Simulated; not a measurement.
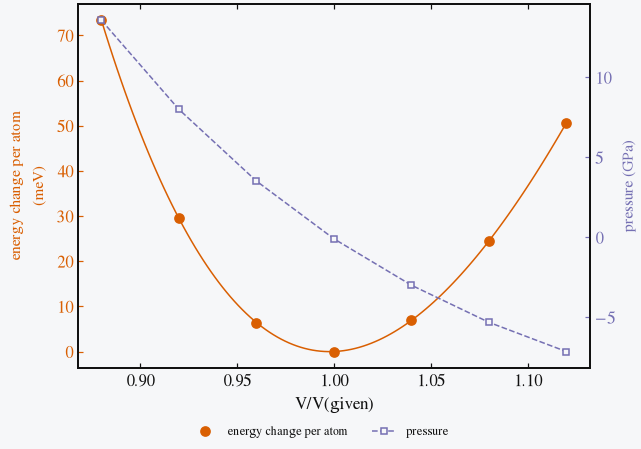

Plotted: energy change per atom and pressure against V/V(given) for Al, space group P6/mmm (No. 191).

Cell as given: a = 4.517 Å, b = 4.517 Å, c = 2.801 Å, α = 90.00°, β = 90.00°, γ = 120.00°; 3 atoms.

Computed with an electronic-structure code: plane-wave DFT, scalar-relativistic PAW made under PBE with cores redone for the functional, no dispersion; the given relaxed cell is scaled uniformly, energy at zero smearing counts from the unscaled cell, pressure at the given Fermi-Dirac smearing is positive in compression. Level: r2SCAN, no spin polarisation.

wave cutoff 500 eV; smearing width 0.1 eV; k mesh 9×9×13.

V(given) is 16.50 Å³/atom.

The numbers behind the figure:

| V/V(given) | energy change per atom (meV) | pressure (GPa) |
| --- | --- | --- |
| 0.88 | 73.34 | 13.57 |
| 0.92 | 29.51 | 8.00 |
| 0.96 | 6.43 | 3.52 |
| 1.00 | 0.00 | −0.09 |
| 1.04 | 6.92 | −2.99 |
| 1.08 | 24.53 | −5.31 |
| 1.12 | 50.66 | −7.14 |

Timing: 7 timed runs behind this (r2SCAN equation of state; inputs of 3 atoms) took 7.1 to 12 s of wall time each (median 10 s), on one thread of Intel Xeon Platinum 8259CL (Skylake/Cascade Lake). The hosts were shared with other jobs. The program was a development build.
